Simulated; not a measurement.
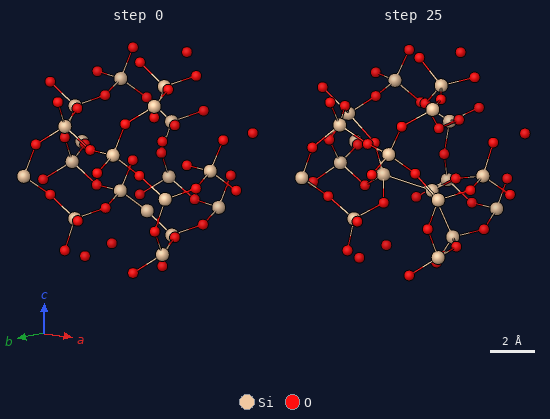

The structure of a defect cell of composition Si₂₄O₄₈ before (left) and after (right) a relaxation, at one scale.

The picture is a ball-and-stick view of the atoms within 5.8 Å of the atom that moves most (axes of the cell of the calculation (origin shifted)), seen from a free direction.

Theory: DFT, PBEsol, PAW, plane waves. Set-up: plane-wave cutoff 420 eV; k-point mesh 1 × 1 × 1; mesh shifted by (0.25, 0.25, 0.25); no spin polarisation; atoms relaxed in a fixed cell; force threshold 0.03 eV/Å; at most 80 steps.

Question: Describe what moved and what it gained.

Answer: Over 25 geometry steps the energy falls by 21.857 eV per cell of the calculation. The largest force component goes from 22 to 0.014 eV/Å. The largest move is that of an O atom, 1.70 Å along [−2 1 1]. By element the largest moves are O 1.70 Å, Si 1.40 Å. The lattice vectors keep their values. Some distances before and after: O–Si 3.464 → 1.616 Å, O–Si 3.640 → 1.871 Å, O–O 1.640 → 3.005 Å, O–O 1.660 → 2.495 Å. New near contacts form: O–Si (3.46 → 1.62 Å), O–Si (3.64 → 1.87 Å). Bond angles that change, for instance: Si–Si–O 108.9° → 73.1°, Si–O–Si 143.4° → 118.7°, Si–O–Si 142.7° → 166.0°. The run took 4.7 min on 7 threads of Arm Neoverse-V2, peak memory 1.8 GiB.
